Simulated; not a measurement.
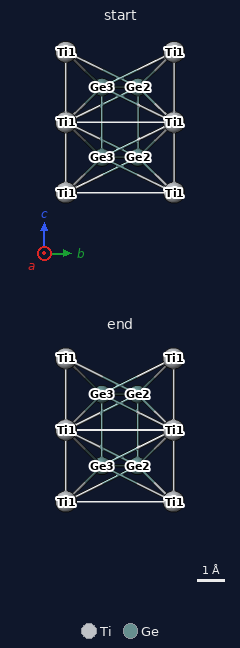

The structure of crystalline TiGe₂ (a generated structure, set up in P6/mmm) before (top) and after (bottom) a relaxation, at one scale.

The picture is a ball-and-stick view of the cell of the calculation, repeated 1 × 1 × 2 with one cell outlined, seen along the a axis.

Computed with DFT PBE, scalar-relativistic, plane waves, PAW. Settings: plane-wave cutoff 420 eV; k-point mesh 12 × 12 × 18; occupations gaussian; smearing width 0.1 eV; no spin polarisation; cell and atoms relaxed; force threshold 0.01 eV/Å; at most 80 steps.

Describe what moved and what it gained.

The atoms keep their places relative to the cell (all moves are under 0.005 Å). The drawn cell changes as follows: a = b 4.678 → 4.654 Å (−0.5 %), c 2.633 → 2.680 Å (+1.8 %); the volume changes by +0.7 %. Among the contacts that change: Ti1–Ti1 2.633 → 2.680 Å, Ge2–Ge2 2.633 → 2.680 Å, Ge2–Ge3 2.701 → 2.687 Å. The space group stays P6/mmm (No. 191). After 3 accepted moves (4 points after the start) the energy has fallen by 10.9 meV per cell of the calculation. All forces vanish by symmetry, so only the cell relaxes. The pressure goes from 0.85 to −0.03 GPa. The SCF was repeated once at an unchanged geometry on a basis and grid sized afresh for the cell, which shifted the energy by 0.1 meV per cell of the calculation at most.

Cost: the PBE cell relaxation behind this (3 atoms in its input) took 68 s (wall time) on one thread of Arm Neoverse V2, with a peak memory of 0.48 GiB. Command: `dft run input.yaml --threads 1 --pin off --max-ram 2560MiB --backend cpu --events-out ev --progress --plain --runs-dir out`. The host was shared, so the time is rough. The program was a development build.
